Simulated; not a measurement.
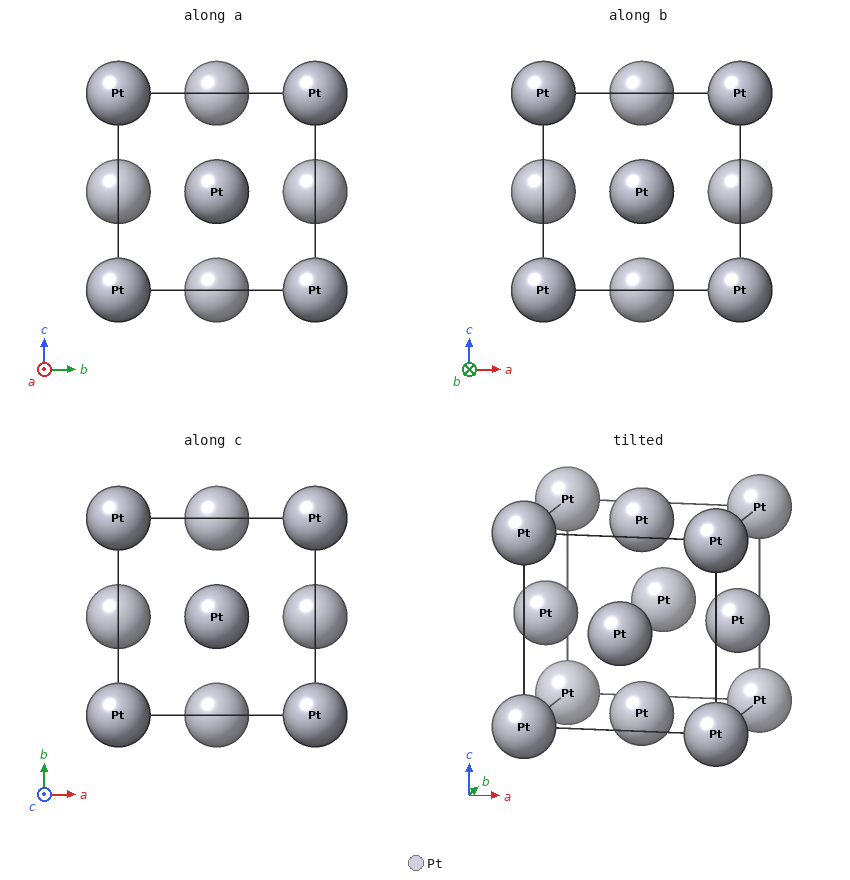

We look at a spheres-only model of the crystal along the a axis, along the b axis, along the c axis and slightly off an axis. The conventional unit cell is outlined; an atom on or near a face, edge or corner is repeated at each equivalent position.

Lattice parameters: a = 3.902 Å, b = 3.902 Å, c = 3.902 Å, α = 90.00°, β = 90.00°, γ = 90.00°. Put a along x and b in the xy plane.

Transcribe the picture into a POSCAR file.

```
Pt
1.0
     3.902    0.000    0.000
     0.000    3.902    0.000
     0.000    0.000    3.902
Pt
4
Direct
  0.0000 0.0000 0.0000
  0.0000 0.5000 0.5000
  0.5000 0.0000 0.5000
  0.5000 0.5000 0.0000
```

Origin of the cell: the standard structure of this element. The cell was then set to another volume. A calculation with the program used it as input.

At this level of theory the cell isn't at rest (compressed, at 6 GPa), so its distances can differ from those at equilibrium, the more so the softer the solid.

Run time: the HSE06 single point behind this took 13 s of wall time on 4 threads (processor not recorded). The program was a development build.
